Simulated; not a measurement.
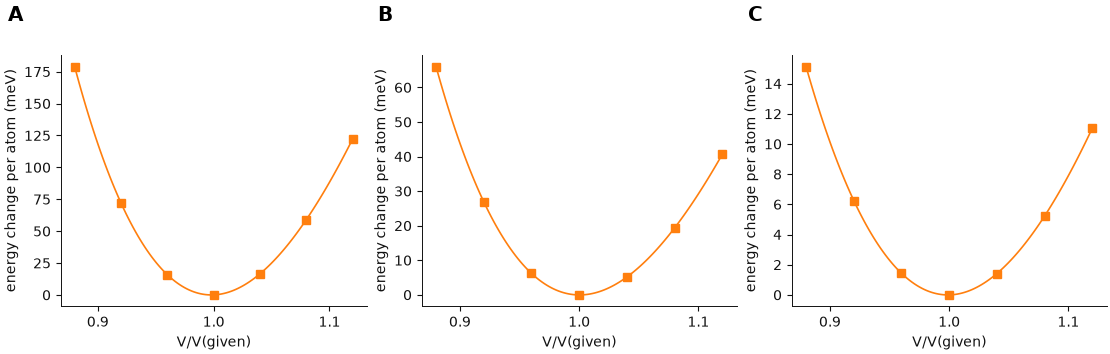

Each panel shows the energy change per atom against V/V(given) for one of these solids: Fe, P6/mmm (No. 191), 9.7 Å³/atom; Ga, Pm-3m (No. 221), 18.1 Å³/atom; Li, R-3m (No. 166), 19.0 Å³/atom.

Method: plane-wave DFT, scalar-relativistic PAW made under PBE with cores redone for the functional, no dispersion; the given relaxed cell is scaled uniformly, energy at zero smearing counts from the unscaled cell, pressure at the given Fermi-Dirac smearing is positive in compression. Level: LDA, no spin polarisation.

Question: Match the panels to the solids.

Answer: A is Fe (energy change per atom from 0 meV to 179 meV, V0 9.728 Å³/atom, B0 334 GPa); B is Ga (energy change per atom from 0.00 meV to 66.00 meV, V0 18.09 Å³/atom, B0 62.8 GPa); C is Li (energy change per atom from 0.00 meV to 15.12 meV, V0 18.95 Å³/atom, B0 15 GPa).

For Fe, limits of the calculation: held non-magnetic: a magnetic state may lie lower.

Timing: 21 timed runs behind this needed 0.53 to 5.2 s of wall time each (median 3.8 s), on 2 threads of Arm Neoverse V1 (where recorded). Some hosts were shared, and the program was a development build.
